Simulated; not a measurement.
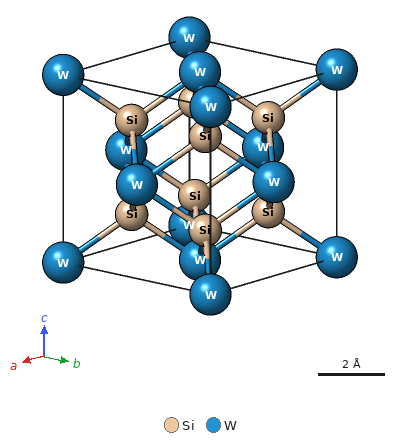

Fig. 1: The structure (ball-and-stick view of the cell 4 times as large as that of the calculation, set on its symmetry axes, seen at an oblique angle). An atom can appear more than once, as a periodic image. Near neighbours in the periodic cell (some may lie outside the picture): Si has 4 W at 2.55 Å; W has 8 Si at 2.55 Å.

Band-structure calculation of WSi₂

- system: WSi₂ (Fm-3m, 3 atoms in the cell)
- method: DFT PBE, scalar-relativistic, plane waves, PAW, no spin polarisation

The structure was made by a generator, so it may or may not be a known phase. Figures and captions count atoms from 1; the log counts them from 0 in places.

### Log
```
scf.n_extra_bands = 7 over 11 filled bands (N_el = 22.0): the run solves 18 bands
Engine: dft, x86_64-unknown-linux-gnu
Pseudopotentials: kind: paw
Pseudopotential: Si, paw, valence charge 4, recommended cutoff 420 eV (normal), Si.paw
Pseudopotential: W, paw, valence charge 14, recommended cutoff 420 eV (normal), W.paw
Functional definition: PBE
  parameter kappa = 0.804
  parameter beta = 0.06672455060314922
  exchange = pbe_x(kappa = kappa, mu = beta*pi^2/3)
  correlation = pbe_c(beta = beta)
Crystal: 3 atoms, lattice volume = 51.091 Å³
Basis set: ecut = 420 eV, 965 PW (Γ), exchange–correlation on 60×60×60 points (8 copies of the dense FFT grid, shifted against one another)
Bands: 18, of which v1, the nominal top of the filled ones, is band 11 counted from 1 (10 counted from 0)
Symmetry: 48 space group operations
Space group: Fm-3m (ITA 225), of the structure as read, at distance tolerance 3.7e-5 Å
k-points: 104 of 2744
Non-local potential: Si, projectors of the file, l = 0: 2, l = 1: 2, l = 2: 2
Non-local potential: W, projectors of the file, l = 0: 3, l = 1: 2, l = 2: 2, l = 3: 1
PAW form: soft (Blöchl's): semilocal exchange-correlation on the pseudo side does not see the compensation charge
PAW one-centre angular grid: Si, 110 points (default); XC on 64 Gauss nodes
PAW one-centre angular grid: W, 590 points (default); XC on 64 Gauss nodes
Initial density: superposition of atomic densities (neutral atoms: chi_scale 0, normalization atom), corrected by the library's trained network
Initial wavefunctions: pseudopotential atomic-orbital guess
Functional: x = pbe(κ = 0.804, μ = 0.2195149727645171), c = pbe(β = 0.06672455060314922)
SCF iter   1: F=—  HF=-11654.907592 eV  |F-HF|=—  |Δ(HF+E_count)|=         —  Δρ=9.89e-3  dr2=1.05e-1  ethr=1.77e-3  ⟨swp⟩=5.2  Hψ=10422  notcnv=0  defer=12
preconditioner: auto → Kerker (q_TF=auto, 2.371 Å⁻¹)  [metal: Δε(μ)=0.012 eV  Ē_g=8.512 eV  σ=0.100 eV  W_gap=0.07  n_scr=14 (ndim 8)  ℏωp=19.4 eV  f_vac=0.000  D(μ)=2.25/eV (n_scr^D=14)]
SCF iter   2: F=—  HF=-11654.895196 eV  |F-HF|=—  |Δ(HF+E_count)|=   1.24e-2  Δρ=5.79e-3  dr2=3.57e-2  ethr=4.77e-4  ⟨swp⟩=1.0  Hψ=2704  notcnv=0  defer=27
SCF iter   3: F=—  HF=-11654.888544 eV  |F-HF|=—  |Δ(HF+E_count)|=   6.65e-3  Δρ=6.26e-4  dr2=3.11e-4  ethr=1.62e-4  ⟨swp⟩=2.1  Hψ=2063  notcnv=0  defer=27
SCF iter   4: F=—  HF=-11654.888526 eV  |F-HF|=—  |Δ(HF+E_count)|=   1.82e-5  Δρ=1.82e-4  dr2=2.75e-5  ethr=1.41e-6  ⟨swp⟩=2.2  Hψ=2412  notcnv=0  defer=27
SCF iter   5: F=—  HF=-11654.888530 eV  |F-HF|=—  |Δ(HF+E_count)|=   3.36e-6  Δρ=5.25e-5  dr2=2.35e-6  ethr=1.25e-7  ⟨swp⟩=2.4  Hψ=2406  notcnv=0  defer=28
SCF iter   6: F=-11654.888531 eV  HF=-11654.888531 eV  |F-HF|=1.60e-7  |Δ(HF+E_count)|=   1.63e-6  Δρ=1.36e-5  dr2=9.92e-8  ethr=4.55e-10  ⟨swp⟩=12.6  Hψ=13758  notcnv=0
SCF 1 converged in 6 iterations: F = -11654.888531 eV  dr2 = 9.92e-8
  greatest PAW one-centre occupation: 1.000 electrons in one spin orbital (limit 2), on the W atom at site 2 (counted from 0), in its partial waves of l = 0
NSCF: frozen V_eff on 86 k-points
NSCF: frozen V_eff on 165 k-points
SCF converged after 6 iterations
Free energy (F): -11654.888531 eV
Harris-Foulkes:  -11654.888531 eV  (|F-HF|=1.60e-7)
Internal energy: -11654.876436 eV  (E = F + TS)
E sigma→0 (E₀):  -11654.882484 eV
Entropy (-TS):   -0.012095 eV (-4.032 meV/atom)
Fermi energy:    12.235485 eV
--- Per-component energies (eV) ---
  E_band       = -163.230540
  E_kinetic    = 533.823588
  E_local      = -1185.117064  (includes V_loc(G=0)·N_el)
  E_nonlocal   = 53.274673
  E_hartree    = 448.997701
  E_xc         = -377.674080
  E_vxc        = -332.910536  (∫ρ·V_xc dr)
  E_paw        = -9588.229932  (= ΣΔE_a)
  E_vpaw       = -130.289125  (= ΣTr[D̂ρ^β])
  E_aug_tail   = -0.000055  (compensation charges beyond the density's cutoff)
  E_ewald      = -1539.951269
  E_smearing   = -0.012095  (= −TS)
  E_closure    = -0.000000  (closes the sum)
  Σ components = -11654.888531   (vs F -11654.888531, Δ=0.00e0)
--- Forces (eV/Å), atoms counted from 1 ---
  atom   1  Si    -0.00000000     0.00000000     0.00000000
  atom   2  Si     0.00000000    -0.00000000     0.00000000
  atom   3  W     -0.00000000     0.00000000    -0.00000000
  max |Σ_I F_I| component: 1.64e-30 eV/Å
--- Stress (GPa, compression-positive) ---
       -0.001305      -0.000000      -0.000000
        0.000000      -0.001305      -0.000000
        0.000000      -0.000000      -0.001305
  P = ⅓ Tr σ = -0.0013 GPa (-0.013 kbar)
--- Band table (eV; the first three rows and the last of 104) ---
  k-point 0: bands = ["-61.0545", "-25.4153", "-25.4153", "-25.4153", "0.3217", "7.7968", "7.7968", "7.7968", "9.8714", "11.3196", "11.3196", "15.9815", "15.9815", "15.9815", "16.5914", "16.5914", "16.5914", "19.3998"]
  k-point 1: bands = ["-61.0544", "-25.4166", "-25.4155", "-25.4155", "0.3934", "7.4653", "7.8367", "7.8367", "10.2745", "11.2493", "11.2493", "15.6995", "16.0183", "16.0183", "16.0805", "16.5406", "16.5406", "19.5016"]
  k-point 2: bands = ["-61.0544", "-25.4204", "-25.4161", "-25.4161", "0.6057", "6.8256", "7.9489", "7.9489", "11.0871", "11.0871", "11.1056", "14.4991", "15.6845", "15.6845", "15.7692", "16.8478", "16.8478", "19.7581"]
  k-point 103: bands = ["-61.0540", "-25.4354", "-25.4317", "-25.4253", "4.2378", "4.4240", "6.4341", "7.2476", "10.1898", "10.6160", "11.2073", "12.1965", "13.5630", "17.2501", "17.4563", "18.3605", "18.9019", "19.6738"]
--- Löwdin populations: 3 sites ---
  site symbol       q [e]
     0     Si      3.8855
     1     Si      3.8855
     2      W     14.0203
  spilling = 0.009482 (of n_electrons = 22.000000)
--- Bader charges: 3 sites ---
  site symbol  charge [e]  shift [e]
     0     Si      0.1156     0.0020
     1     Si      0.1157     0.0020
     2      W     -0.2313     0.0041
  estimated error of the sums over rays = 3.0e-4 e
```

### File bader_charges.tsv
```
# site	symbol	x_ang	y_ang	z_ang	partial_charge_e	electrons	volume_ang3	relative_density_drop	shared_charge_e	partial_wave_shift_e
# quadrature_error_electrons = 3.0e-4
0	Si	1.4726	1.4726	1.4726	0.11561	13.88439	15.94	-	0.11561	0.00204
1	Si	4.4177	4.4177	4.4177	0.11566	13.88434	15.94	-	0.11566	0.00204
2	W	0.0000	0.0000	0.0000	-0.23127	74.23127	19.21	-	-0.23127	0.00407
```

### File populations.tsv
```
# site	symbol	l	j	q
# orbitals = lowdin
# n_electrons = 22.000000
# spilling = 0.009482
0	Si	0_3S	-	1.293712
0	Si	1_3P	-	2.591821
1	Si	0_3S	-	1.293712
1	Si	1_3P	-	2.591821
2	W	0_5S	-	1.939058
2	W	0_6S	-	0.673868
2	W	1_5P	-	5.968027
2	W	2_5D	-	5.439367
```

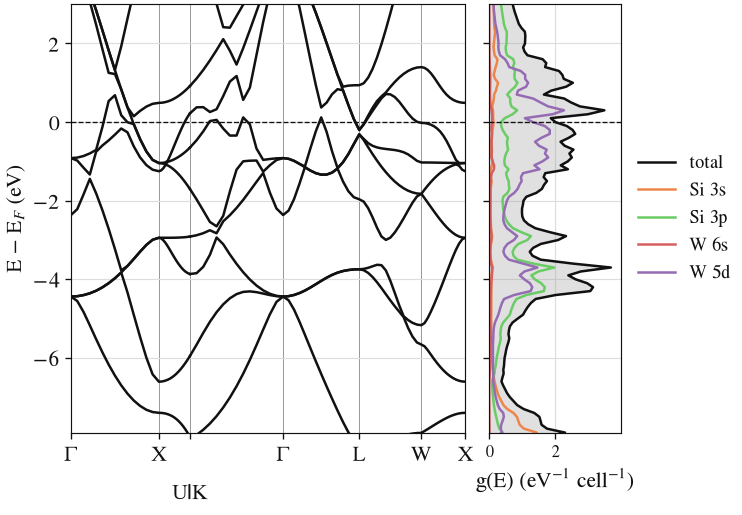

Fig. 2: Band structure along Γ–X–U|K–Γ–L–W–X and density of states (projected on Löwdin-orthogonalised atomic shells), with energies from the Fermi level. Bands cross the Fermi level: a metal at this level of theory.

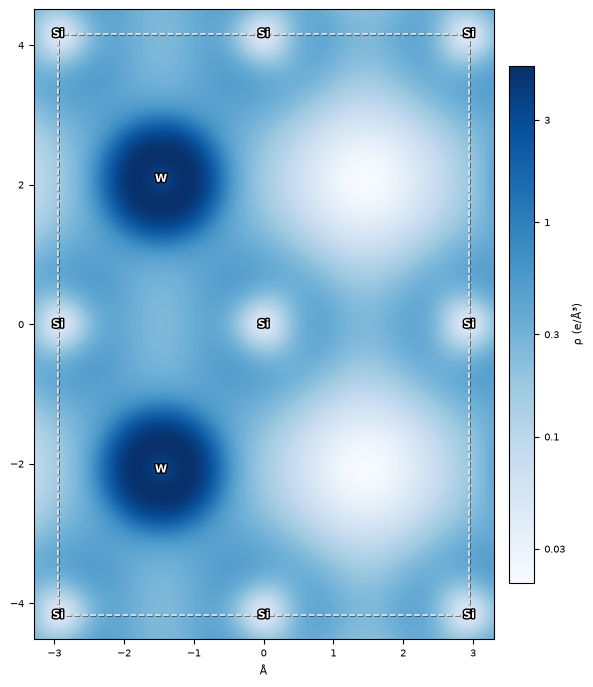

Fig. 3: Valence charge density (pseudo) on the (110) plane of the conventional cell. The section cuts through Si and W sites. Si–W (2.55 Å): ρ is about 0.47 e/Å³ halfway. Away from the nuclei the density in this plane falls to 0.02 e/Å³ at its lowest. In a PAW calculation such maps are meaningful between the atoms, not at the nuclei.

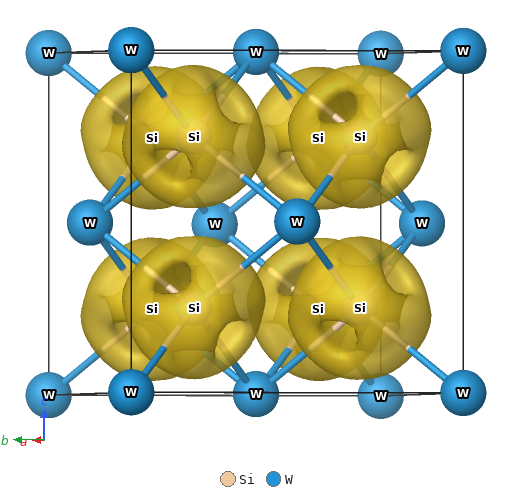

Fig. 4: Isosurface of the ELF at 0.6 (yellow), seen at an oblique angle. Core shells and regions of very low density are left out. Sticks mark near contacts. The outline is the cell set on symmetry axes. Values along some short contacts: Si–W (2.55 Å): the ELF is about 0.50 at the midpoint.

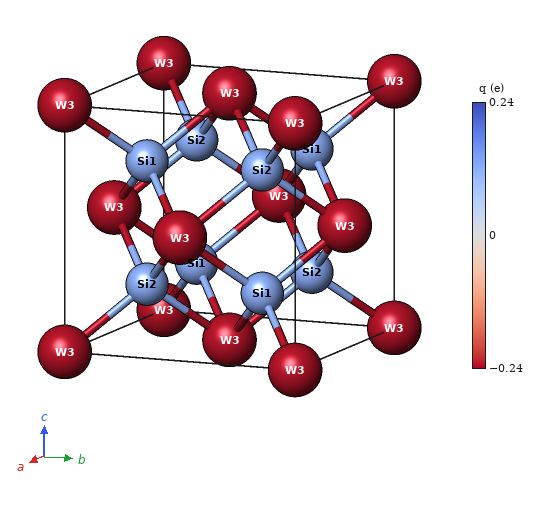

Fig. 5: Bader charges, as the colour of each atom (ball-and-stick view of the cell 4 times as large as that of the calculation, set on its symmetry axes, seen slightly off an axis; atoms are numbered from 1 in the order of the input). By element: Si +0.12 and W −0.23 e.

The run was set up as follows.

### Input
```yaml
crystal:
  lattice:
    - [0.0, 2.9451331457, 2.9451331457]
    - [2.9451331457, 0.0, 2.9451331457]
    - [2.9451331457, 2.9451331457, 0.0]
  atoms:
    - { symbol: Si, position: [0.25, 0.25, 0.25] }
    - { symbol: Si, position: [0.75, 0.75, 0.75] }
    - { symbol: W, position: [0.0, 0.0, 0.0] }
basis:
  ecutwfc: 420
kpoints:
  mp_grid: { grid: [14, 14, 14] }
  band_path:
    path:
      - [[0.0, 0.0, 0.0], [0.5, 0.0, 0.5], [0.625, 0.25, 0.625]]
      - [[0.375, 0.375, 0.75], [0.0, 0.0, 0.0], [0.5, 0.5, 0.5], [0.5, 0.25, 0.75], [0.5, 0.0, 0.5]]
    npoints: 14
hamiltonian:
  xc: pbe
scf:
  occupations: { method: gaussian, width: 0.1 }
  n_extra_bands: 7
output:
  forces: true
  stress: true
  eigenvalues: true
  populations: true
  dos: { projected: true, de: 0.02, nscf_kmesh: { grid: [17, 17, 17] } }
  bader: true
  write_density: true
  write_potential: true
  elf: true
  volumetric_format: npy
```

Run as:
```bash
dft run input.yaml --threads 1 --pin off --max-ram 2560MiB --backend cpu --events-out ev --progress --plain --runs-dir out
```

### Key numbers

- outcome: converged
- space group (tolerance 0.01 Å): Fm-3m (225)
- electrons treated: 22
- free energy: −11654.8885 eV
- Fermi energy: 12.235 eV
- gap on the k-point mesh: none (metallic)
- pressure: 0.00 GPa
- largest force (length of the vector): under 0.001 eV/Å
- hardware: 1 thread of INTEL XEON PLATINUM @ 2.10GHz (Emerald Rapids), 24 GiB of memory available, shared host
- wall time: 31 s
- peak memory: 0.41 GiB

### Notes

Spin–orbit coupling is left out, which matters for W.
